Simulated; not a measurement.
**Cu$_{2}$S: density, localisation and related maps**

```
CELL_PARAMETERS angstrom
0.00000 -2.76458 -2.76458
0.00000 -2.76458 2.76458
-5.66462 0.00000 0.00000
ATOMIC_POSITIONS crystal
S 0.50000 0.50000 0.50000
S 0.00000 0.00000 0.00000
Cu 0.50000 0.00000 0.75000
Cu 0.00000 0.50000 0.25000
Cu 0.50000 0.00000 0.25000
Cu 0.00000 0.50000 0.75000
```

Space group I4/mmm; started from the antifluorite prototype, which need not be the ambient phase; changed on purpose from its base cell (uniaxial x strain +2.5%); computed pressure about −2 GPa in this cell; computed without spin polarisation.

Method: DFT, r2SCAN, plane waves, PAW.

Core electrons are frozen (PAW), and the valence fields are smoothed inside the atomic spheres.

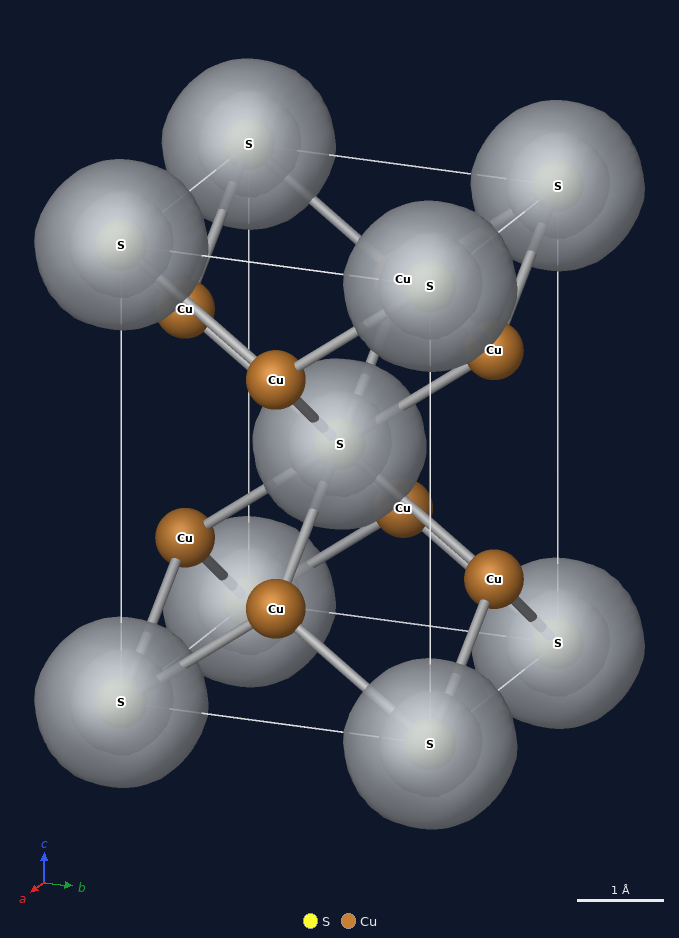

Figure 1. Isosurface of the electron localisation function at 0.75 (grey), seen at an oblique angle. Core shells and regions of very low density are left out. Sticks mark near contacts.

> Identify the bonds, lone pairs and shells in this picture.

The surface consists of two regions wrapped around S (the valence shell of each), counted in one cell of 6 atoms. Regions shared between cells count once. Along the contacts the grid gives the following. Cu–S (2.41 Å): the ELF peaks at about 0.85 in the valence shell of S, 0.8 Å from its nucleus, and is about 0.40 at the midpoint.

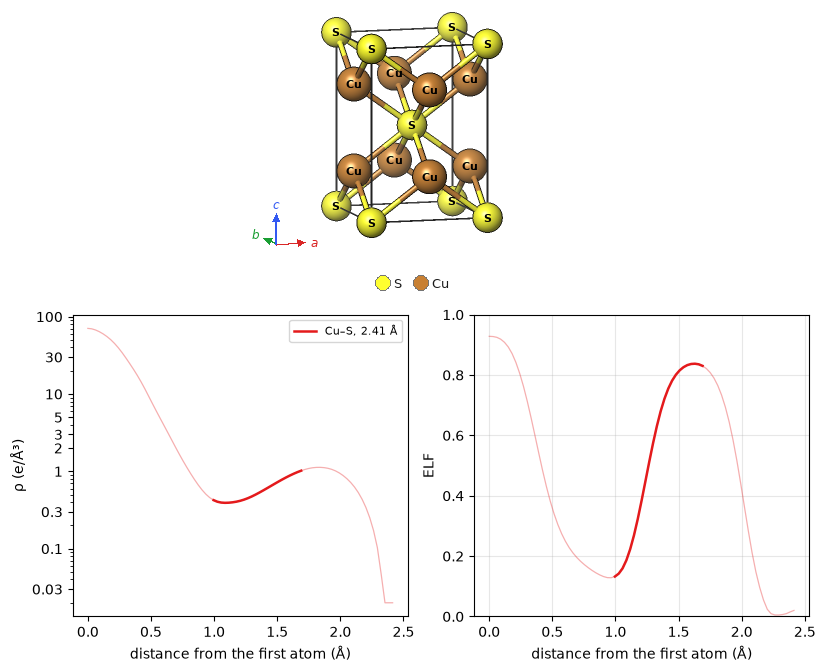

Figure 2. Valence charge density (pseudo) and ELF along straight lines between neighbouring atoms. Thin, pale parts lie inside the atomic spheres. The structure is drawn too.

> What can be read from the curves?

Cu–S (2.41 Å): the density is about 0.42 e/Å³ at the midpoint; the ELF peaks at about 0.85 in the valence shell of S, 0.8 Å from its nucleus, and is about 0.40 at the midpoint.

Cost: the r2SCAN single point behind this (3 atoms in its input) took 1.9 s on 4 threads (processor not recorded). Launch command: `dft run input.yaml --threads 4 --pin off --max-ram 3686MiB --backend cpu --events-out ev --progress --plain --runs-dir out`. The program was a development build.
